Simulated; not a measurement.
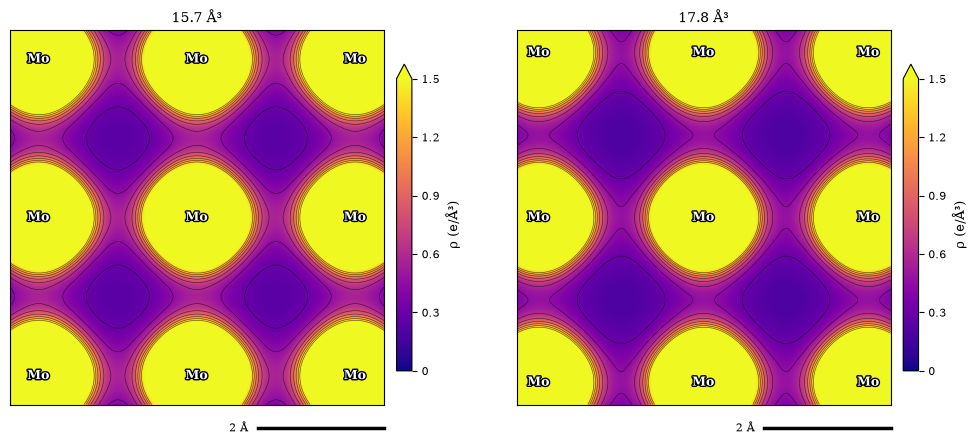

Mo. The valence pseudo-density of cells scaled evenly to different volumes (given per atom above each panel), on the (100) plane of each (indices in the axes of the cell below), at one length scale and on one colour scale.

A generated structure, not necessarily the stable one; computed without spin polarisation.

Computed with an electronic-structure code, DFT, PBEsol, plane waves (420 eV) with PAW, scalar-relativistic.

Core electrons are frozen (PAW), and the valence fields are smoothed inside the atomic spheres.

The largest cell:

```xyz
1
Lattice="2.6086 0.0000 0.0000 0.0000 2.6086 0.0000 0.0000 0.0000 2.6086" Properties=species:S:1:pos:R:3 pbc="T T T"
Mo    0.0000    0.0000    0.0000
```

| volume (Å³/atom) | Mo–Mo contact in the plane (Å) | ρ at its midpoint (e/Å³) | pressure (GPa) | 
| --- | --- | --- | --- |
| 15.70 | 2.504 | 0.561 | 18.9 | 
| 17.07 | 2.575 | ? | ? | 
| 17.75 | 2.609 | 0.471 | −8.4 | 

Question: What values belong in the row with question marks?

Answer: Over the known rows ln ρ falls by 1.67 per Å of Mo–Mo distance (the line through the two), which gives 0.498 e/Å³ at 2.575 Å; the calculation gives 0.502 e/Å³. For the pressure, a straight line in volume between the neighbouring rows gives 0.7 GPa; the calculation gives −1.2, lower because pressure rises ever faster on compression.

Time and hardware: 3 timed runs behind this (PBEsol equation of state) needed 0.91 to 0.95 s of wall time each, on 2 threads of Arm Neoverse V2. The hosts were shared with other jobs. The program was a development build.
